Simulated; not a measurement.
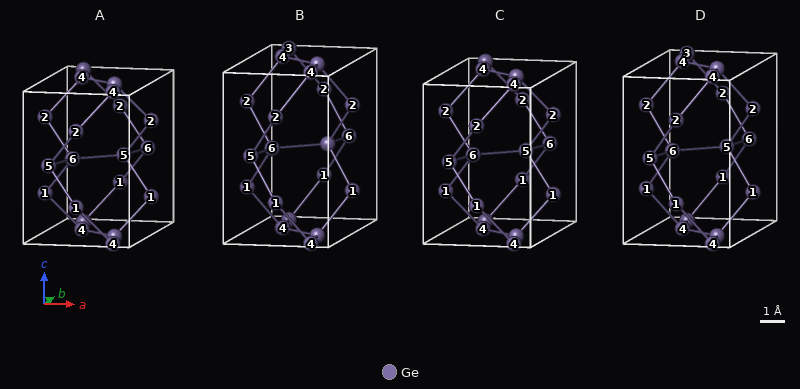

4 geometries from one relaxation of a crystal of Ge (a generated structure, set up in Cccm) (coarse preliminary run), in shuffled order. Style: ball-and-stick. Shown: the conventional cell (2 times the calculation's cell), slightly off an axis. Lengths and directions refer to the drawn axes.

All numbers below come from DFT PBE, scalar-relativistic, plane waves, PAW. (plane-wave cutoff 420 eV; k-point mesh 4 × 4 × 4; occupations gaussian; smearing width 0.1 eV; no spin polarisation; cell and atoms relaxed; force threshold 0.04 eV/Å; at most 70 steps)

Q: Put them in the order of the run, from the start to the converged end.

A: A, C, D, B. They are steps 0, 1, 2, 9, at +1.198 eV per cell of the calculation, +0.371 eV per cell of the calculation, +81.5 meV per cell of the calculation relative to the last. Over 5 accepted moves (9 points after the start) the energy falls by 1.198 eV per cell of the calculation. The largest force component goes from 0.57 to 0.0065 eV/Å. Pressure: 13.65 GPa at the start and 0.06 GPa at the end. The line search rejected the trial steps at points 4, 7 of the run, counted from 0. At 2 points the geometry stayed and the basis and grid were re-selected for the new cell (energy shift of 29.6 meV per cell of the calculation at most each time). The largest moves relative to the cell, 0.081 Å, are those of Ge3, Ge4, Ge5 and Ge6. Ge4 goes roughly along −a. The volume changes by +22.5 %, with a 4.741 → 4.699 Å (−0.9 %), b 8.153 → 8.948 Å (+9.7 %), c 6.670 → 7.508 Å (+12.6 %). Among the contacts that change: Ge3–Ge4 2.546 → 2.780 Å, Ge3–Ge4 (another image) 2.404 → 2.581 Å, Ge1–Ge3 2.363 → 2.498 Å. Among the angles between lasting bonds that change: Ge3–Ge2–Ge5 105.2° → 115.0°, Ge3–Ge2–Ge4 90.2° → 82.6°, Ge1–Ge3–Ge2 89.8° → 97.4°. The space group stays Cccm (No. 66).

Cost: the PBE cell relaxation behind this (6 atoms in its input) needed 67 s on one thread of Intel Xeon Platinum 8488C (Sapphire Rapids), with a peak memory of 0.5 GiB. Command: `dft run input.yaml --threads 1 --pin off --max-ram 2560MiB --backend cpu --events-out ev --progress --plain --runs-dir out`. The host was shared, so the time is rough. The program was a development build.
